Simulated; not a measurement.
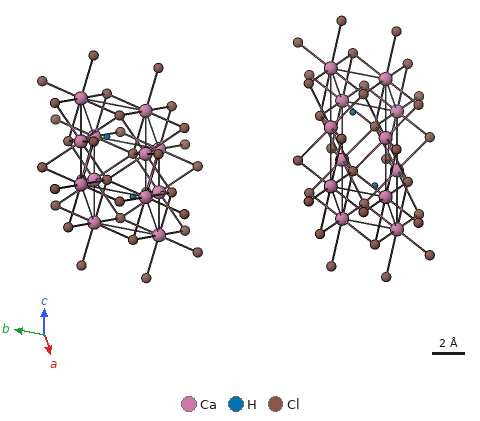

Two geometries of crystalline CaHCl (built on the KZnP type), drawn at one scale. One is the start of a relaxation, the other its converged end. Style: ball-and-stick. Shown: the cell of the calculation, from a free direction.

Theory: DFT PBE, scalar-relativistic, plane waves, PAW. Settings: plane-wave cutoff 420 eV; k-point mesh 12 × 12 × 4; occupations gaussian; smearing width 0.1 eV; no spin polarisation; cell and atoms relaxed; force threshold 0.01 eV/Å; at most 80 steps.

### Which one is relaxed?

The left one is the relaxed one. Case: KZnP type (P6_3/mmc, No. 194). After 9 accepted moves (11 points after the start) the energy has fallen by 736 meV per atom. All forces vanish by symmetry, so only the cell relaxes. Pressure: 3.30 GPa at the start and 0.02 GPa at the end. At 2 points the geometry stayed and the basis and grid were re-selected for the new cell (energy shift of 4.2 meV per atom at most each time). The atoms keep their places relative to the cell (all moves are under 0.005 Å). The volume changes by +1.6 %, with a = b 3.649 → 4.304 Å (+17.9 %), c 9.048 → 6.605 Å (−27.0 %). Near-neighbour distances that change, for instance: Ca–Ca 4.524 → 3.303 Å, Ca–Cl 3.091 → 2.984 Å. Bond angles that change, for instance: Ca–Cl–Ca 94.1° → 67.2°, Cl–Ca–Cl 107.6° → 87.7°, Cl–Ca–Cl 72.4° → 92.3°. The space group stays P6_3/mmc (No. 194).

The PBE cell relaxation behind this (6 atoms in its input) took 75 s of wall time on one thread of Arm Neoverse V2, with a peak memory of 0.41 GiB. Launch command: `dft run input.yaml --threads 1 --pin off --max-ram 2560MiB --backend cpu --events-out ev --progress --plain --runs-dir out`. The host was shared with other jobs. The program was a development build.
